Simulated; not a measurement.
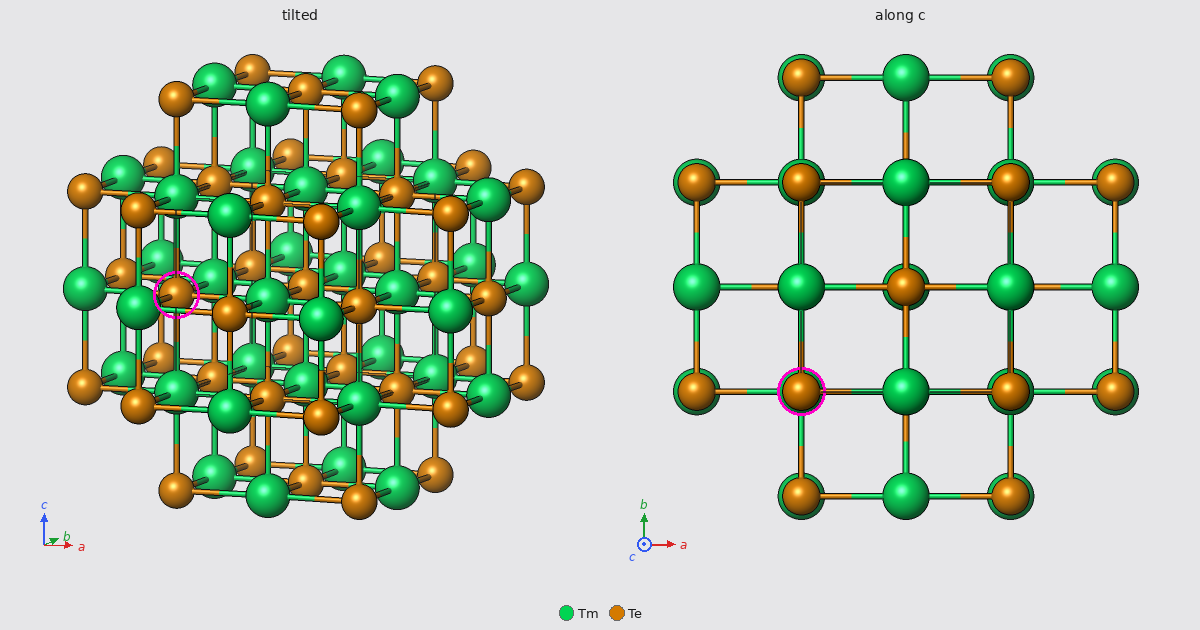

Ball-and-stick drawing of the structure, looking slightly off an axis and along the c axis. The parallelepiped is the drawn cell (a repeat of the simulation cell). Atoms just outside the outline that bond to atoms inside are added.

The composition is TmTe.

**Describe the environment of the Tm atoms.**

Each Tm has six Te in an octahedral arrangement.

**What element is marked by the ring, and how is it coordinated?**

It is a tellurium atom, bonded to six Tm in an octahedral arrangement.

**How do the bonded atoms link up through the crystal?**

The bonds build a three-dimensional framework.

**Name the symmetric structure of which this is a distorted version.**

Strictly the space group is I4mm (No. 107, within 0.01 Å). It is a distorted form of a face-centred cubic structure, space group Fm-3m (No. 225) within 0.25 Å: rock salt (NaCl type).

The initial geometry was a structure type known for this compound. The cell was then strained or its atoms displaced on purpose. It was run through an electronic-structure code as a DFT input.

Time and hardware: the PBE single point behind this (2 atoms in its input) needed 48 s on 2 threads (processor not recorded). The program was a development build.
